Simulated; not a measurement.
## Geometry relaxation, with input and output: Si24O47H (charge −1) (part 3 of 3)

Continued. System: Si24O47H (defect cell, 72 atoms in the cell, total charge −1). Method: DFT, PBEsol, PAW, plane waves; cutoff 420 eV, 1×1×1 k-mesh, Fermi–Dirac smearing of 0.01 eV.

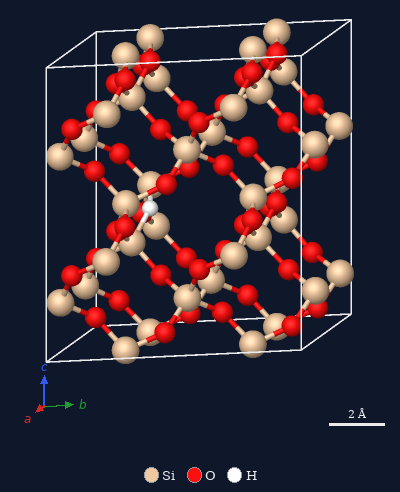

**Figure 1.** The starting structure (ball-and-stick view of the cell of the calculation, seen slightly off an axis).

### The program's output, continued
```
  atom  54  O      0.00124648    -0.00486629    -0.00114855
  atom  55  O     -0.00226496     0.00232937     0.00298691
  atom  56  O     -0.00692869     0.00190345    -0.00459176
  atom  57  O      0.01155383     0.00901711     0.00674657
  atom  58  O     -0.00773008    -0.00426602     0.00834441
  atom  59  O     -0.00001409     0.00546699    -0.00560224
  atom  60  O      0.01063353     0.00606564    -0.01081287
  atom  61  O     -0.00442767    -0.00296581     0.00727844
  atom  62  O      0.00597575     0.00173676    -0.00073292
  atom  63  O     -0.00520692     0.00314518     0.00888337
  atom  64  O     -0.00113934     0.00006990    -0.00176663
  atom  65  O      0.00624561    -0.01789503    -0.00119774
  atom  66  O     -0.00453534    -0.00579472     0.00083809
  atom  67  O      0.00103618    -0.00120164     0.00105921
  atom  68  O     -0.00017088     0.00086318    -0.00350988
  atom  69  O     -0.00461727    -0.00054812     0.00199703
  atom  70  O      0.00530867     0.00307865     0.00118392
  atom  71  O     -0.00522076    -0.00638892     0.00058322
  atom  72  H      0.00935220    -0.00154177     0.00962727
  max |Σ_I F_I| component: 5.82e-5 eV/Å
--- Charged-cell corrections in eV (Makov–Payne, q = -1.000 e, ε = 4.500) ---
  F (periodic)     = -41363.524915  (uncorrected; the corrections below are reported, never added to it)
  E_corr1          = +0.465349  (monopole, q²α_M/2εL)
  F Makov-Payne    = -41363.059566  (F + E_corr1; no measured alignment; for a localised charge, not one spread in a band: unchecked)
--- Band table (eV) ---
  k-point 0: bands = ["-16.9524", "-16.8154", "-16.7721", "-16.7224", "-16.6239", "-16.5152", "-16.4805", "-16.3872", "-16.2998", "-16.2512", ... 52 levels left out ..., "-4.4906", "-4.2433", "-4.2050", "-4.0784", "-4.0452", "-3.8407", "-3.6915", "-3.5887", "-3.4642", "-3.2936", "-3.2788", "-3.2558", "-3.2148", "-3.1723", "-3.1469", "-3.0930", "-3.0594", "-3.0367", "-2.9872", "-2.9795", "-2.9361", "-2.8556", "-2.8226", "-2.7422", "-2.7103", "-2.6366", "-2.6007", "-2.5667", "-2.4663",
      "-2.2798", "-2.2258", "-1.8682", "-1.2475", "-1.0826", "-1.0118", "-0.9932", "-0.9676", "-0.9591", "-0.8963", "-0.8487", "-0.8241", "-0.7897", "-0.7170", "-0.6919", "-0.6279", "-0.6170", "-0.5936", "-0.5484", "-0.5280", "-0.4598", "-0.4157", "-0.3971", "-0.3756", "-0.3296", "-0.2564", "-0.2056", "-0.1647", "-0.1424", "-0.1109", "-0.0941", "-0.0062", "0.0686", "0.0766", "0.1165", "0.1397", "0.1470", "0.1774", "0.2174", "0.2340",
      "0.2780", "0.3228", "0.3400", "0.4132", "0.4828", "0.5145", "0.5668", "0.5772", "0.6145", "0.6313", "0.6498", "0.6858", "0.7169", "0.7417", "0.7674", "0.7853", "0.8558", "0.8889", "0.9270", "0.9590", "1.0024", "1.0236", "1.0595", "1.0769", "1.1084", "1.1459", "1.1678", "1.1955", "1.2122", "1.2460", "1.2807", "1.3195", "1.3587", "1.4145", "1.4257", "1.4843", "1.4979", "1.5501", "1.5769", "1.6164",
      "1.6878", "1.7256", "1.7624", "1.7869", "1.8018", "1.8451", "1.8558", "1.8842", "1.9288", "1.9825", "2.0205", "2.0634", "2.1029", "2.1117", "2.1953", "2.4064", "2.4733", "2.7578", "4.9511", "8.7081", "8.8445", "9.2473", "9.5264", "9.6443", "10.0274", "10.2727", "10.3317", "10.4737", "10.6489", "10.8022", "10.9222", "10.9701", "11.0350", "11.1210", "11.1642", "11.1788", "11.2230", "11.2855", "11.3068", "11.3656",
      "11.4190", "11.4882", "11.5216", "11.5903", "11.6448", "11.7046", "11.7355", "11.7706", "11.8132", "11.8725", "11.8983", "11.9672", "11.9867", "12.0289", "12.0522", "12.0867", "12.1235", "12.1950", "12.2506", "12.2999", "12.3229", "12.3926", "12.4267", "12.4803", "12.5200", "12.5790", "12.6593", "12.6983", "12.7498", "12.7736", "12.8264", "12.8791", "12.9648", "13.0027", "13.0974", "13.1281", "13.1742", "13.2806", "13.3460", "13.3722",
      "13.4657", "13.5526", "13.5927", "13.6447", "13.6942", "13.7862", "13.8214", "13.8684", "13.8949", "13.9481", "14.0662"]
--- Relaxed structure (26 steps of the walk, 26 accepted, 0 SCFs on fresh bases) ---
  F+E_penalty+E_count = -41363.52491481 eV   max|allowed force component| = 2.074e-2 eV/Å
  atoms:
    - { symbol: Si, position: [0.232224229538482, -0.010056074350045817, 0.16136421888734287] }
    - { symbol: Si, position: [0.24338064758621092, 1.011554076410958, 0.6585898956360756] }
    - { symbol: Si, position: [0.23227693242788083, 0.4940173749514855, 0.16571913858588436] }
    - { symbol: Si, position: [0.2330975513796669, 0.5018207486811316, 0.6586878426553374] }
    - { symbol: Si, position: [0.7447313951480635, -0.004890459155997584, 0.1682080683917713] }
    - { symbol: Si, position: [0.7334153746608423, 0.001222096291192228, 0.6628953329852731] }
    - { symbol: Si, position: [0.720999108665054, 0.4905363643147578, 0.17198803773438812] }
    - { symbol: Si, position: [0.7445085114189499, 0.503217942729479, 0.6674537513207305] }
    - { symbol: Si, position: [0.005535285146952493, 0.23252871096945085, 0.3353581656314072] }
    - { symbol: Si, position: [0.9985378284080664, 0.239982197339772, 0.8310666398790337] }
    - { symbol: Si, position: [-0.005462409824064374, 0.7284170997337209, 0.3310095419809049] }
    - { symbol: Si, position: [0.01094043581655152, 0.7440800351799769, 0.8279016890726659] }
    - { symbol: Si, position: [0.4603676281224336, 0.23357982254599885, 0.34161839610964917] }
    - { symbol: Si, position: [0.5036308176027614, 0.23272373037976904, 0.8356209809733444] }
    - { symbol: Si, position: [0.498610128538864, 0.7310276792645515, 0.33449313818953813] }
    - { symbol: Si, position: [0.5019855055783763, 0.7273130280467022, 0.8273680746479841] }
    - { symbol: Si, position: [0.2577930309070835, 0.2547929294571136, -0.0022696636735059957] }
    - { symbol: Si, position: [0.3075408550248162, 0.28991410975518583, 0.4907210157232328] }
    - { symbol: Si, position: [0.26887712567596667, 0.7601381039458341, 0.9953866663303833] }
    - { symbol: Si, position: [0.2609450172543924, 0.7643895282594741, 0.499200935359552] }
    - { symbol: Si, position: [0.7619899158396475, 0.2579907365969813, 0.0053289657118828875] }
    - { symbol: Si, position: [0.7492023731809434, 0.26015004852254975, 0.49564297351399467] }
    - { symbol: Si, position: [0.7662646958006856, 0.758645302233006, -0.003831223149580277] }
    - { symbol: Si, position: [0.7661337537929833, 0.7655286684443134, 0.5002153273554766] }
    - { symbol: O, position: [0.19411919762857735, 0.11596914594683073, 0.09848936879402717] }
    - { symbol: O, position: [0.2233716647695293, 0.14712198147875258, 0.5972171068851543] }
    - { symbol: O, position: [0.20502290547728097, 0.6259702301730337, 0.10050438927399231] }
    - { symbol: O, position: [0.20774789522692183, 0.645178610967279, 0.614564077528738] }
    - { symbol: O, position: [0.7138654546217458, 0.12838588633636275, 0.11199200264798102] }
    - { symbol: O, position: [0.6955936658252662, 0.12789309250565317, 0.6031055729699393] }
    - { symbol: O, position: [0.7057987063188663, 0.6287988057621037, 0.1042235748272171] }
    - { symbol: O, position: [0.7195511187867805, 0.6408558095464927, 0.611041761663222] }
    - { symbol: O, position: [0.3647411437889163, 0.06675589319561935, 0.26500083877359354] }
    - { symbol: O, position: [0.37741312334683685, 0.07699323583205654, 0.764941827313196] }
    - { symbol: O, position: [0.36836698892192377, 0.5727879966145322, 0.2687730106193103] }
    - { symbol: O, position: [0.37083199540877027, 0.5676163492614239, 0.7635192123459381] }
    - { symbol: O, position: [0.8829002040521922, 0.06691478246359699, 0.26902460505446646] }
    - { symbol: O, position: [0.8643215620722104, 0.07930220542538362, 0.7698650972383002] }
    - { symbol: O, position: [0.8550343799238886, 0.5652200041375393, 0.27780846074124443] }
    - { symbol: O, position: [0.8840194980378309, 0.5811409772533742, 0.7674418398018584] }
    - { symbol: O, position: [0.42068892673506086, 0.2843767617147221, 0.9395030743930952] }
    - { symbol: O, position: [0.4207821586155406, 0.7893980408947524, 0.4371716253339243] }
    - { symbol: O, position: [0.42948371470104485, 0.7826495198181337, 0.9374762235926172] }
    - { symbol: O, position: [0.9020742977422261, 0.27495496707973127, 0.4281757636962402] }
    - { symbol: O, position: [0.9248408425558181, 0.29536231963921583, 0.9405933995413375] }
    - { symbol: O, position: [0.9256041339801879, 0.7969528213893773, 0.43373103881707786] }
    - { symbol: O, position: [0.9305103226802254, 0.7916050785709937, 0.9374104380045518] }
    - { symbol: O, position: [0.14658624528764097, 0.21754526941449742, 0.3919338662896108] }
    - { symbol: O, position: [0.12886725031491222, 0.2055574879533904, 0.8896070243834547] }
    - { symbol: O, position: [0.1252229592267245, 0.6984059005819212, 0.3946615401837105] }
    - { symbol: O, position: [0.1424363909318239, 0.7116632128718965, 0.8861132165492352] }
    - { symbol: O, position: [0.6028369485201757, 0.21508587257320896, 0.40664833225698105] }
    - { symbol: O, position: [0.6266866312579601, 0.19286386837570269, 0.9011279079146668] }
    - { symbol: O, position: [0.6258932401767136, 0.6972801629052514, 0.3998764794473525] }
    - { symbol: O, position: [0.6365856105547755, 0.6998427972122299, 0.8872211851032927] }
    - { symbol: O, position: [0.07001679316054472, 0.36731723881778205, 0.22809168720890885] }
    - { symbol: O, position: [0.07367191575615457, 0.3742952026748712, 0.7275792943887637] }
    - { symbol: O, position: [0.07019901584329236, 0.850895620152037, 0.21810556681088628] }
    - { symbol: O, position: [0.0826920116296288, 0.8814739153582544, 0.7254120751279458] }
    - { symbol: O, position: [0.5555147677403884, 0.36844240910485104, 0.23250342705743512] }
    - { symbol: O, position: [0.5926125212979627, 0.37624308420934727, 0.7413143470296822] }
    - { symbol: O, position: [0.5831068137470217, 0.8650130404404818, 0.23081405190892518] }
    - { symbol: O, position: [0.5751372630086288, 0.8631636589712041, 0.7238146261312048] }
    - { symbol: O, position: [0.28861389714203184, 0.4152292802180022, 0.06176589513920246] }
    - { symbol: O, position: [0.26921220486241976, 0.43304770397701536, 0.538780469139431] }
    - { symbol: O, position: [0.29811164849002214, 0.9216941874612113, 0.055453331395975636] }
    - { symbol: O, position: [0.292898161574639, 0.9302901138668569, 0.5514288819192874] }
    - { symbol: O, position: [0.7802647501622475, 0.4145272383903319, 0.06727052372710142] }
    - { symbol: O, position: [0.7990437320835103, 0.426467514081526, 0.5611622485476817] }
    - { symbol: O, position: [0.79262015307002, 0.9199961050371319, 0.05543216746327491] }
    - { symbol: O, position: [0.7942277676280989, 0.9291366455708006, 0.5565367533337912] }
    - { symbol: H, position: [0.46885266762340927, 0.3847241532258765, 0.550796881832403] }
--- Löwdin populations: 72 sites ---
  site symbol       q [e]
     0     Si      2.2528
     1     Si      2.2550
     2     Si      2.2423
     3     Si      2.2629
     4     Si      2.2418
     5     Si      2.2394
     6     Si      2.2571
     7     Si      2.2470
     8     Si      2.2684
     9     Si      2.2392
    10     Si      2.2406
    11     Si      2.2423
    12     Si      2.7616
    13     Si      2.2403
    14     Si      2.2403
    15     Si      2.2421
    16     Si      2.2413
    17     Si      2.8430
    18     Si      2.2410
    19     Si      2.2418
    20     Si      2.2390
    21     Si      2.2580
    22     Si      2.2414
    23     Si      2.2415
    24      O      6.7759
    25      O      6.7736
    26      O      6.7786
    27      O      6.7790
    28      O      6.7777
    29      O      6.7793
    30      O      6.7813
    31      O      6.7754
    32      O      6.7708
    33      O      6.7805
    34      O      6.7746
    35      O      6.7788
    36      O      6.7791
    37      O      6.7793
    38      O      6.7773
    39      O      6.7786
    40      O      6.7785
    41      O      6.7763
    42      O      6.7789
    43      O      6.7784
    44      O      6.7780
    45      O      6.7739
    46      O      6.7773
    47      O      6.7775
    48      O      6.7774
    49      O      6.7766
    50      O      6.7783
    51      O      6.7709
    52      O      6.7784
    53      O      6.7773
    54      O      6.7770
    55      O      6.7802
    56      O      6.7766
    57      O      6.7780
    58      O      6.7773
    59      O      6.7702
    60      O      6.7736
    61      O      6.7787
    62      O      6.7794
    63      O      6.7791
    64      O      6.7856
    65      O      6.7790
    66      O      6.7766
    67      O      6.7806
    68      O      6.7773
    69      O      6.7798
    70      O      6.7743
    71      H      1.2104
  spilling = 0.013759 (of n_electrons = 380.000000)
```

### Results in brief

| quantity | value |
| --- | --- |
| outcome | converged |
| electrons treated | 380 |
| free energy | −41363.5249 eV |
| Fermi energy | 6.830 eV |
| largest force (length of the vector) at the end | 0.022 eV/Å |
| hardware | 8 threads of Arm Neoverse-V1, 18 GiB of memory available, shared host |
| wall time | 4.8 min (CPU time 36 min) |
| peak memory | 1.6 GiB |

### Remarks

The k-point mesh may be coarse for a cell of this size, so the results may not be converged.
